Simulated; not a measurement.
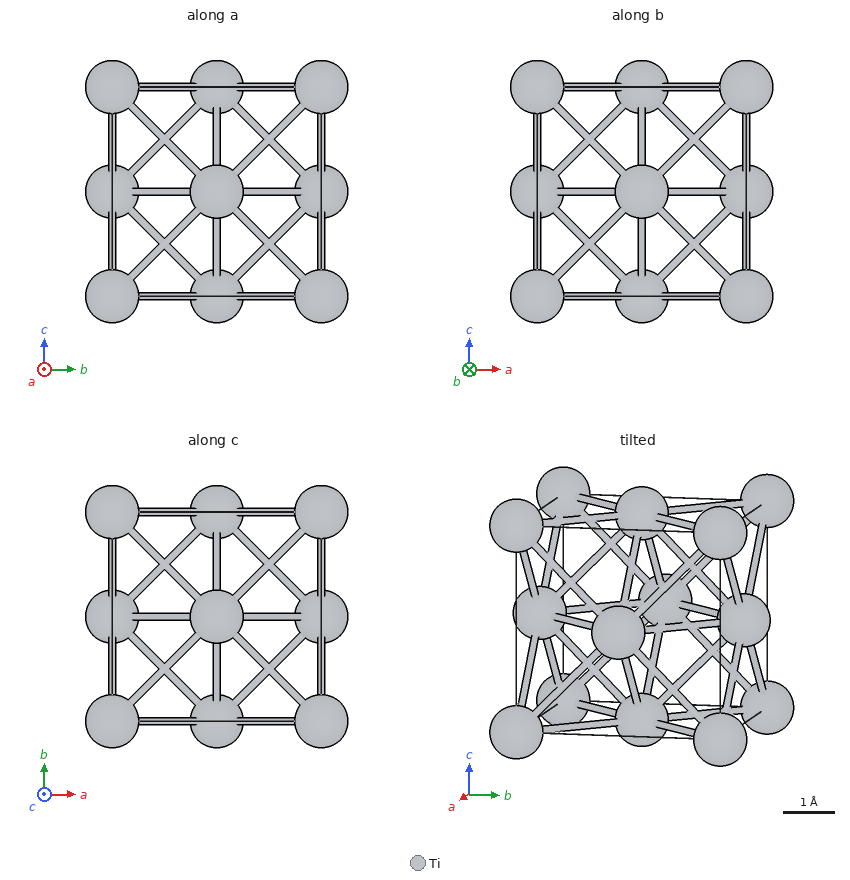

Shown here is a ball-and-stick view of the crystal, taken along the a axis, along the b axis, along the c axis and slightly off an axis. Thin lines show the conventional unit cell, with boundary atoms drawn in all their periodic places.

Lattice parameters: a = 4.147 Å, b = 4.147 Å, c = 4.147 Å, α = 90.00°, β = 90.00°, γ = 90.00°. Put a along x and b in the xy plane.

**From the views, write a POSCAR file.**

```
Ti
1.0
     4.147    0.000    0.000
     0.000    4.147    0.000
     0.000    0.000    4.147
Ti
4
Direct
  0.0000 0.0000 0.0000
  0.0000 0.5000 0.5000
  0.5000 0.0000 0.5000
  0.5000 0.5000 0.0000
```

Provenance: a structure type filled with this element by a generator (whether the element takes this form wasn't checked). This is the structure after a relaxation with the program, DFT, BLYP, plane waves (420 eV) with PAW, scalar-relativistic.

Time and hardware: the BLYP relaxation behind this took 1.1 s of wall time on 2 threads of Intel Xeon 6975P-C (Granite Rapids). The host was shared, so the time is rough. The program was a development build.
